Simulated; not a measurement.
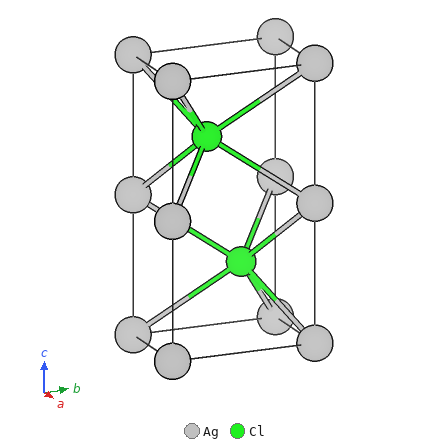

System: AgCl, space group P6_3/mmc (No. 194) (cell built by us, not taken from a database). The picture shows the cell.

Input file:
```
crystal:
  lattice:
    - [3.9976174026, 0.0, 0.0]
    - [-1.9988087013, 3.4620382252, 0.0]
    - [0.0, 0.0, 5.9113091276]
  atoms:
    - { symbol: Ag, position: [0.0, 0.0, 0.0] }
    - { symbol: Ag, position: [0.0, 0.0, 0.5] }
    - { symbol: Cl, position: [0.3333333333, 0.6666666667, 0.25] }
    - { symbol: Cl, position: [0.6666666667, 0.3333333333, 0.75] }
kpoints:
  mp_grid: { grid: [6, 6, 4] }
hamiltonian:
  xc: pbesol
scf:
  occupations: { method: fixed }
phonons:
  method: dfpt
  dielectric: true
  qpoints: [[0, 0, 0]]
  rigid_motions: translations
```

Calculation: Born effective charges by linear response at the zone centre, in units of the proton charge, Cartesian axes of the given cell; DFT, PBEsol, plane waves, PAW. Level: PBEsol, no spin polarisation.

- periodic directions: 3
- potentials: PAW
- wave cutoff: 420 eV
- k mesh: 6×6×4

What does the calculation give for the mean Born effective charge of each atom? The cases: Ag 1; Ag 2; Cl 1; Cl 2.

All are equal in size, 1.41 e, and the charges add up to 0.00 e. The diagonal components of each atom differ by at most 0.14 e.

```
atom  mean Born effective charge (e)  Born charge xx (e)  Born charge zz (e)
Ag 1                            1.41               1.455               1.312
Ag 2                            1.41               1.455               1.312
Cl 1                           -1.41              -1.455              -1.312
Cl 2                           -1.41              -1.455              -1.312
```

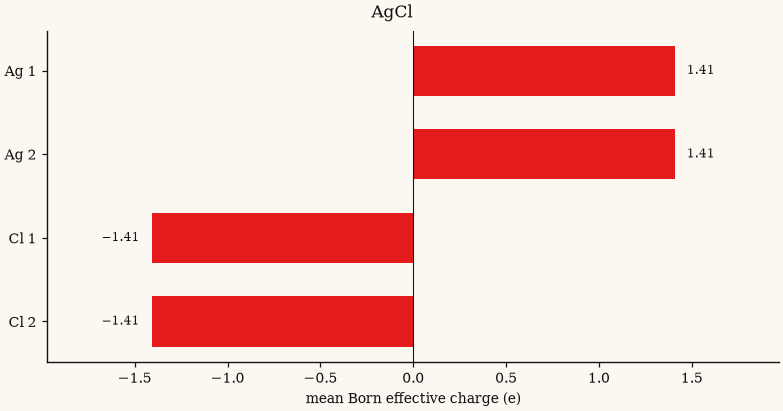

Note: response not fully shown to be converged on the k mesh.

The PBEsol phonon run behind this took 1.9 min of wall time on 2 threads (processor not recorded). The program was a development build.
